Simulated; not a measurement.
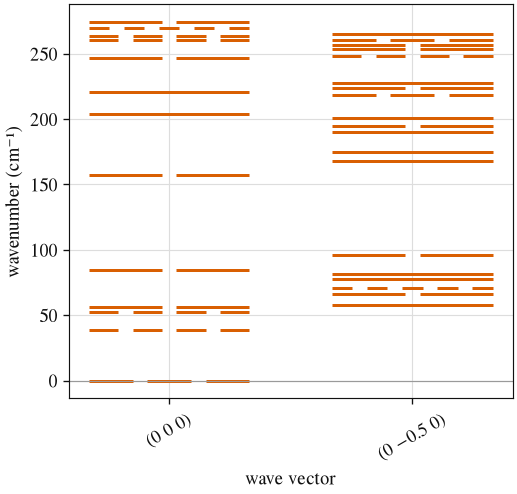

The picture above shows the phonon frequencies at several wave vectors (in fractions of the reciprocal vectors of the given cell). Imaginary frequencies are drawn as negative.

Computed with an electronic-structure code: harmonic phonon frequencies at the irreducible points of a q mesh with atoms at rest in the given cell, q in fractions of the reciprocal cell vectors, no long-range term at q = 0, imaginary frequencies are negative, the first points where there are many; plane waves with PAW datasets. Level: PBE, no spin polarisation.

For which of these solids was it computed?
A. MgO, F-43m (No. 216), 12.3 Å³/atom
B. SnPbSe₂, Pm (No. 6), 29.4 Å³/atom
C. Ge, P-6m2 (No. 187), 23.9 Å³/atom
D. Al₂GaAs₃, P3m1 (No. 156), 23.6 Å³/atom

Answer. C, Ge: modes from 0.0 to 274.1 cm⁻¹. The others give: SnPbSe₂, modes from 0.0 to 144.1 cm⁻¹; MgO, modes from 0.0 to 632.1 cm⁻¹; Al₂GaAs₃, modes from 0.0 to 364.8 cm⁻¹.

For Al₂GaAs₃, limits of the calculation: response not fully shown to be converged on the k mesh; vibrations at or below zero.

For Ge, limits of the calculation: metal sensitive to the k mesh.

For SnPbSe₂, limits of the calculation: a crossing between the sampled k points may be missed; vibrations at or below zero.

Run times: 4 timed runs behind this (PBE phonon) took 1.9 to 24 min of wall time each, on 1 to 4 threads of various Arm Neoverse and Intel Xeon processors. Launch command of the longest: `dft run input.yaml --threads 4 --pin off --max-ram 8192MiB --backend cpu --events-out ev --progress --plain --runs-dir out`. The hosts were shared, so the times are rough. The program was a development build.
